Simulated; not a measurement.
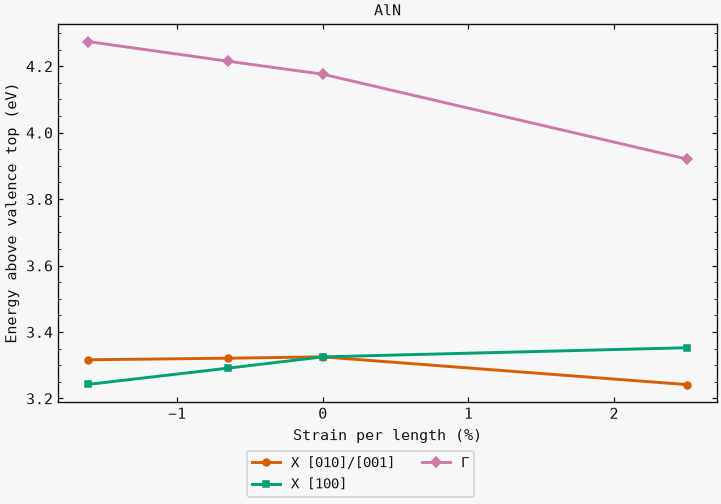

Lowest conduction level at each named k point, counted from the valence-band top at Γ.

System: zincblende AlN, space group F-43m (No. 216), 2 atoms in the primitive cell, relaxed with r2SCAN; unstrained, cubic a = 4.370 Å. The cell is strained along x with the other two lengths held; symmetry fixes the atoms. Points keep the names of the unstrained cell; those that the strain makes unlike carry their directions on the cubic axes x, y, z. Computed with an electronic-structure code: PBE, built-in PAW set, no spin polarisation, no spin-orbit coupling, 10×10×10 k mesh, 420 eV cutoff.

How does the strain split the X points of the conduction band?

Unstrained, the X points are equivalent. At +2.5 % the lowest conduction level is 3.24 eV at X [010]/[001] and 3.35 eV at X [100] above the valence top, a splitting of 0.11 eV, or 44 meV for each 1 % of strain on average.

The values:
| strain | X [010]/[001] (eV) | X [100] (eV) | Γ (eV) |
| --- | --- | --- | --- |
| −1.61 % | 3.32 | 3.24 | 4.27 |
| −0.65 % | 3.32 | 3.29 | 4.21 |
| 0 % | 3.33 | 3.33 | 4.18 |
| +2.5 % | 3.24 | 3.35 | 3.92 |

The strain splits the threefold valence top at Γ, and levels count from its highest part. LDA, GGA and most meta-GGA functionals understate gaps. The usual form of AlN is wurtzite.

Run times: 4 timed runs behind this (PBE single point; inputs of 2 atoms) took 0.87 to 1.4 s of wall time each, on 2 to 4 threads (processor not recorded). Launch command of the longest: `dft run input.yaml --threads 2 --pin off --max-ram 2211MiB --backend cpu --events-out ev --progress --plain --runs-dir out`. The program was a development build.
